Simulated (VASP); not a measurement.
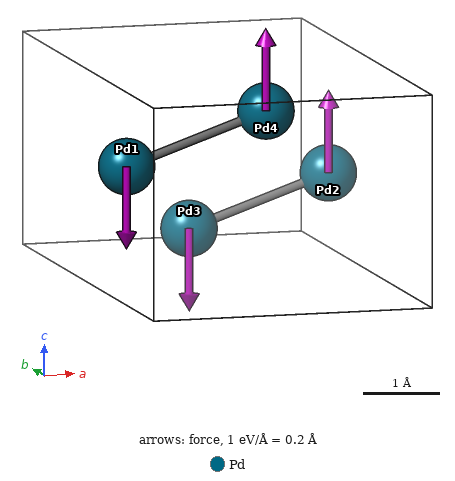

Starting geometry of solid Pd (a generated structure, set up in Pnma) with the computed forces as purple arrows. The picture is a ball-and-stick view of the cell of the calculation, seen slightly off an axis.

The run lets cell and atoms move.

The calculation used Kohn-Sham DFT of a periodic cell, PBE, VASP PAW PBE potentials, recommended in VASP.

Input
```
SYSTEM = Pd
ALGO = Normal
EDIFF = 1E-6
EDIFFG = -0.04
ENCUT = 600
GGA = PE
IBRION = 2
ISIF = 3
ISMEAR = 0
LASPH = .TRUE.
LCHARG = .FALSE.
LREAL = .FALSE.
LWAVE = .FALSE.
NELM = 100
NSW = 90
PREC = Accurate
SIGMA = 0.1
```

Command:
```bash
cat potpaw_PBE.64/Pd/POTCAR > POTCAR
mpirun -np 1 vasp_std > vasp.out
```

Is this structure relaxed? If not, where do the atoms go?

Answer. It isn't relaxed: the largest force vector, on Pd atoms, is 5.62 eV/Å. The final displacements follow the starting forces only in part (cosine between the two patterns 0.48). After 59 geometry steps the energy has fallen by 2553 meV per atom. Largest force component: 5.6 eV/Å at the start, 0.0016 eV/Å at the end. The pressure goes from 56.50 to 0.06 GPa. The largest moves relative to the cell, 0.77 Å, are those of Pd1, Pd2, Pd3 and Pd4. Pd3 goes along [−1 0 −1]. The drawn cell changes as follows: a 3.837 → 4.820 Å (+25.6 %), b 6.362 → 4.636 Å (−27.1 %), c 2.861 → 2.748 Å (−4.0 %); the volume changes by −12.1 %. Some distances before and after: Pd1–Pd3 3.907 → 2.831 Å, Pd1–Pd4 2.029 → 2.774 Å, Pd1–Pd2 3.277 → 2.784 Å, Pd1–Pd4 (another image) 2.921 → 2.774 Å. The space group (tolerance 0.01 Å) goes from Pnma (No. 62) to Cmcm (No. 63). The volume changes by over a tenth within one run on a fixed set of plane waves, so the end point should be relaxed again from the new cell. It ran on 1 thread of Intel(R) Xeon(R) Platinum 8488C (Sapphire Rapids), with other jobs on the host.

Limits of the set-up: the k-point mesh may be coarse for a cell with partly filled bands.

Time and hardware: the PBE cell relaxation behind this (4 atoms in its input) took 22 min of wall time on one MPI rank of Intel Xeon Platinum 8488C (Sapphire Rapids). The machine was shared, so the time is rough.
